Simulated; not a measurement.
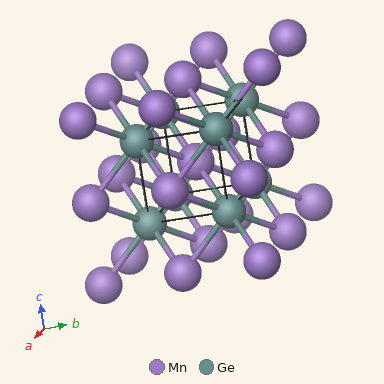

Ball-and-stick model, viewed slightly off an axis. Thin lines show the simulation cell, with boundary atoms drawn in all their periodic places. Neighbours across the faces are drawn wherever a bond reaches them.

```
CELL_PARAMETERS angstrom
0.00000 2.53038 2.53038
2.53038 0.00000 2.53038
2.53038 2.53038 0.00000
ATOMIC_POSITIONS crystal
Mn 0.50000 0.50000 0.50000
Ge 0.00000 0.00000 0.00000
```

All computed values are from DFT PBE, scalar-relativistic, plane waves, PAW. Settings: plane waves to 420 eV, an 18×18×18 k-point grid, Gaussian smearing of 0.1 eV, collinear spins. The state is ferromagnetic.

**What charge does Bader's analysis assign to each element?**

Mn +0.50 e; Ge -0.50 e.

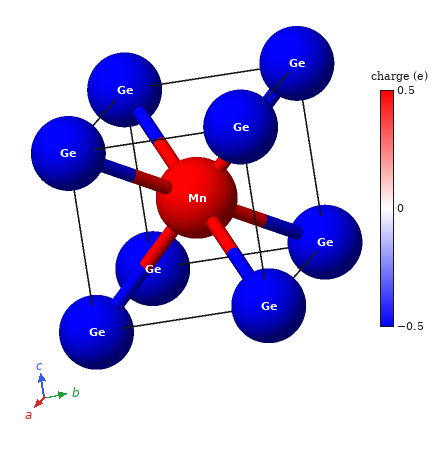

The atoms coloured by those charges.

Origin of the cell: a structure type filled with these elements by a generator (whether the compound takes this form wasn't checked). Earlier steps of the study may have refined or changed the cell and positions. It went into a calculation with the program.

Cost: the run behind this (2 atoms in its input, 2 SCF iterations) took 50 s on one thread of Intel Xeon at 2.7 GHz, with a peak memory of 0.5 GiB. Launch command: `dft run input.yaml --threads 1 --pin off --max-ram 2560MiB --backend cpu --events-out ev --progress --plain --runs-dir out`. The host was shared, and the program was a development build.
